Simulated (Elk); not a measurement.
## Optical-spectrum calculation of Zn (part 2 of 2)

Zn (1 atom in the cell); DFT, PBE, all-electron APW+lo, speed of light scaled, Dirac cores, scalar-relativistic bands, no spin polarisation (Elk 11.2.3 (patched build)); R·Gmax 7.5, 19×19×19 k-mesh. The structure was built on a prototype by a generator; it need not be a known phase. It belongs to a series of runs on one base structure; here: fcc, speed of light scaled by 1.15.

Geometry of the input (Å; fractional positions):
```
0.0000  1.9639  1.9639
1.9639  0.0000  1.9639
1.9639  1.9639  0.0000
Zn 0.0000  0.0000  0.0000
```

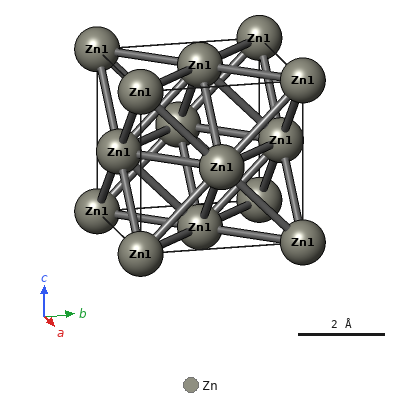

**Figure 1.** The structure as given in the input (ball-and-stick view of the cell 4 times as large as that of the calculation, set on its symmetry axes, seen slightly off an axis; atoms are numbered from 1 in the order of the input).

**INFO.OUT, continued**
```
Species : 1 (Zn)
 parameters loaded from : Zn.in
 name : zinc
 nuclear charge    :   -30.00000000
 electronic charge :    30.00000000
 atomic mass :    119233.3130
 muffin-tin radius :    2.420000000
 number of radial points in muffin-tin :    749
 inner part over the whole radius :   0.9535633299E-02
 number on inner part of muffin-tin    :    533
 approximate nuclear radius :   0.7484757725E-04
 number of mesh points to nuclear radius :    267
 atomic positions (lattice), magnetic fields (Cartesian) :
  1 :   0.00000000  0.00000000  0.00000000    0.00000000  0.00000000  0.00000000

Total number of atoms per unit cell :    1
Total muffin-tin volume :    59.36557891
 ratio of muffin-tin to unit cell volume :   0.5806647645

Spin treatment :
 spin-unpolarised

Number of Bravais lattice symmetries :   48
Number of crystal symmetries         :   48
Crystal has inversion symmetry
Real symmetric eigensolver will be used

k-point grid :     19    19    19
k-point offset :    0.000000000       0.000000000       0.000000000
k-point set is reduced with full crystal symmetry group
Total number of k-points :      220

Muffin-tin radius times maximum |G+k| :    7.500000000
 using average radius
Maximum |G+k| for APW functions       :    3.099173554
Maximum (1/2)|G+k|²                   :    4.802438358
Maximum |G| for potential and density :    14.00000000
Constant for pseudocharge density :    8
 order of it for each species :   15
 order of it for pair densities of each species (exact exchange by exxq0 0: 15) :   11
Radial integration step length :    4

G-vector grid sizes :     24    24    24
Number of G-vectors :     4693

Maximum angular momentum used for
 APW functions            :    8
 outer part of muffin-tin :    6
 inner part of muffin-tin :    3

Total nuclear charge    :   -30.00000000
Total core charge       :    12.00000000
Total valence charge    :    18.00000000
Total excess charge     :    0.000000000
Total electronic charge :    30.00000000

Effective Wigner radius, rₛ :   0.9335404130

Number of empty states         :     10
Total number of valence states :     20
Total number of core states    :     12

Third-order local-orbitals added for an l without core states : T
Total number of local-orbitals :     22

Exchange-correlation functional :     20     0     0
 Perdew-Burke-Ernzerhof, Phys. Rev. Lett. 77, 3865 (1996)
 gradient requirement :    1
 generalised gradient approximation (GGA)

Smearing type :    3
 Fermi-Dirac
Smearing width :   0.3000000000E-02
Effective electronic temperature (K) :    947.3250744

Mixing type :    3
 Broyden mixing, J. Phys. A: Math. Gen. 17, L317 (1984)

Kohn-Sham potential initialised from atomic data

┌──────────────────────────────┐
│ Self-consistent loop started │
└──────────────────────────────┘

┌─────────────────┐
│ Loop number : 1 │
└─────────────────┘

Energies :
 Fermi                       :     0.13358536939821
 sum of occupied eigenvalues :     -1027.4589333498
 electron kinetic            :      1814.1257558316
 core electron kinetic       :      1603.1384069731
 Coulomb                     :     -3534.8556283376
 Coulomb potential           :     -2750.2684967776
 nuclear-nuclear             :     -277.96004974592
 electron-nuclear            :     -3772.0026850464
 Hartree                     :      515.10710645472
 Madelung                    :     -2159.7213799488
 xc potential                :     -91.316192403752
 exchange                    :     -69.844328547559
 correlation                 :     -1.4545567046252
 electron entropic           :    -0.25710608933196E-03
 total energy                :     -1792.0290148642

Charges :
 core                        :    12.00000000
 valence                     :    18.00000000
 interstitial                :    1.098131791
 muffin-tins (core leakage)
  species : 1 (Zn)
   atom 1                    :    28.90186821     (  0.7874383613E-04)
 total in muffin-tins        :    28.90186821
 total calculated charge     :    29.99986518
 total charge                :    30.00000000
 error                       :   0.1348232263E-03

┌─────────────────┐
│ Loop number : 2 │
└─────────────────┘

Energies :
 Fermi                       :     0.13427995733791
 sum of occupied eigenvalues :     -1027.4700017326
 electron kinetic            :      1814.1677391881
 core electron kinetic       :      1603.1182081791
 Coulomb                     :     -3534.9310785047
 Coulomb potential           :     -2750.2310068459
 nuclear-nuclear             :     -277.96004974592
 electron-nuclear            :     -3772.1892819841
 Hartree                     :      515.21825322537
 Madelung                    :     -2159.8155750818
 xc potential                :     -91.406734074846
 exchange                    :     -69.850701768124
 correlation                 :     -1.4546080821212
 electron entropic           :    -0.25696672620039E-03
 total energy                :     -1792.0689061335

Charges :
 core                        :    12.00000000
 valence                     :    18.00000000
 interstitial                :    1.096733897
 muffin-tins (core leakage)
  species : 1 (Zn)
   atom 1                    :    28.90326610     (  0.7863187840E-04)
 total in muffin-tins        :    28.90326610
 total calculated charge     :    29.99986494
 total charge                :    30.00000000
 error                       :   0.1350647998E-03

RMS change in Kohn-Sham potential (target) :   0.2052178295     (  0.1000000000E-05)
Absolute change in total energy (target)   :   0.3989126930E-01 (  0.1000000000E-04)

[... loops left out ...]

┌──────────────────┐
│ Loop number : 15 │
└──────────────────┘

Energies :
 Fermi                       :     0.23067600248113
 sum of occupied eigenvalues :     -1025.5205099232
 electron kinetic            :      1816.1992893159
 core electron kinetic       :      1602.9966058194
 Coulomb                     :     -3536.6397760678
 Coulomb potential           :     -2748.7899583709
 nuclear-nuclear             :     -277.96004974592
 electron-nuclear            :     -3776.9900106004
 Hartree                     :      518.31028427851
 Madelung                    :     -2162.2447968823
 xc potential                :     -92.929840868147
 exchange                    :     -70.024877398161
 correlation                 :     -1.4556676947700
 electron entropic           :    -0.25334917622506E-03
 total energy                :     -1791.9212851941

Charges :
 core                        :    12.00000000
 valence                     :    18.00000000
 interstitial                :    1.042461939
 muffin-tins (core leakage)
  species : 1 (Zn)
   atom 1                    :    28.95753806     (  0.7502358014E-04)
 total in muffin-tins        :    28.95753806
 total calculated charge     :    29.99982528
 total charge                :    30.00000000
 error                       :   0.1747242511E-03

RMS change in Kohn-Sham potential (target) :   0.2405912026E-07 (  0.1000000000E-05)
Absolute change in total energy (target)   :   0.6798517916E-05 (  0.1000000000E-04)

Convergence targets achieved

┌──────────────────┐
│ Loop number : 16 │
└──────────────────┘

Energies :
 Fermi                       :     0.23067600295672
 sum of occupied eigenvalues :     -1025.5205098982
 electron kinetic            :      1816.1992894778
 core electron kinetic       :      1602.9966059140
 Coulomb                     :     -3536.6397762195
 Coulomb potential           :     -2748.7899585641
 nuclear-nuclear             :     -277.96004974592
 electron-nuclear            :     -3776.9900107894
 Hartree                     :      518.31028431574
 Madelung                    :     -2162.2447969375
 xc potential                :     -92.929840811806
 exchange                    :     -70.024877400196
 correlation                 :     -1.4556676928190
 electron entropic           :    -0.25334917608745E-03
 total energy                :     -1791.9212851840

Charges :
 core                        :    12.00000000
 valence                     :    18.00000000
 interstitial                :    1.042461905
 muffin-tins (core leakage)
  species : 1 (Zn)
   atom 1                    :    28.95753809     (  0.7502357821E-04)
 total in muffin-tins        :    28.95753809
 total calculated charge     :    29.99982528
 total charge                :    30.00000000
 error                       :   0.1747242260E-03

┌──────────────────────────────┐
│ Self-consistent loop stopped │
└──────────────────────────────┘

Wrote STATE.OUT
```

**File EVALCORE.OUT**
```
Species :    1 (Zn), atom :    1
 n =  1, l =  0, k =  1 :   -348.5670786
 n =  2, l =  0, k =  1 :   -41.98819609
 n =  2, l =  1, k =  1 :   -36.94414984
 n =  2, l =  1, k =  2 :   -36.28524176
 n =  3, l =  0, k =  1 :   -4.377401174
```

**File LINENGY.OUT**
```
Species : 1 (Zn), atom : 1
 APW functions :
  l = 0, energy derivative = 0 :   0.1500000000
  l = 1, energy derivative = 0 :   0.1500000000
  l = 2, energy derivative = 0 :   0.1500000000
  l = 3, energy derivative = 0 :   0.1500000000
  l = 4, energy derivative = 0 :   0.1500000000
  l = 5, energy derivative = 0 :   0.1500000000
  l = 6, energy derivative = 0 :   0.1500000000
  l = 7, energy derivative = 0 :   0.1500000000
  l = 8, energy derivative = 0 :   0.1500000000
 local-orbital functions :
  l.o. = 1, l = 0, energy derivative = 0 :   0.1500000000
  l.o. = 1, l = 0, energy derivative = 1 :   0.1500000000
  l.o. = 2, l = 1, energy derivative = 0 :   0.1500000000
  l.o. = 2, l = 1, energy derivative = 1 :   0.1500000000
  l.o. = 3, l = 2, energy derivative = 0 :   0.1500000000
  l.o. = 3, l = 2, energy derivative = 1 :   0.1500000000
  l.o. = 4, l = 1, energy derivative = 0 :   0.1500000000
  l.o. = 4, l = 1, energy derivative = 0 :   -2.722053768
  l.o. = 5, l = 2, energy derivative = 0 :   0.1500000000
  l.o. = 5, l = 2, energy derivative = 0 :  -0.3654884056E-01
  l.o. = 6, l = 2, energy derivative = 0 :   0.1500000000
  l.o. = 6, l = 2, energy derivative = 1 :   0.1500000000
  l.o. = 6, l = 2, energy derivative = 2 :   0.1500000000
```

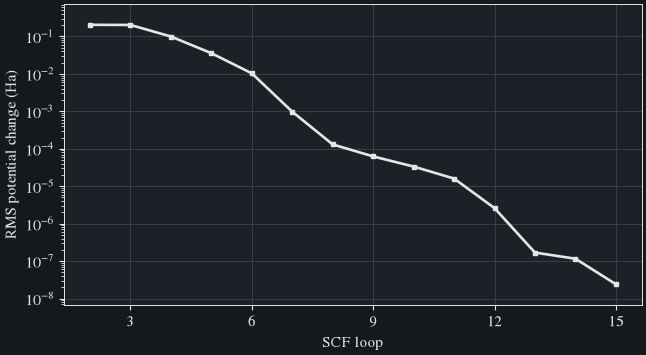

**Figure 2.** Convergence of the self-consistent field: RMS potential change against the SCF loop. The residual falls at every step.

Time and hardware: the Elk run behind this needed 30 s of wall time on one thread of Arm Neoverse V1. The command was `OMP_NUM_THREADS=1 elk`. The host was shared with other jobs.
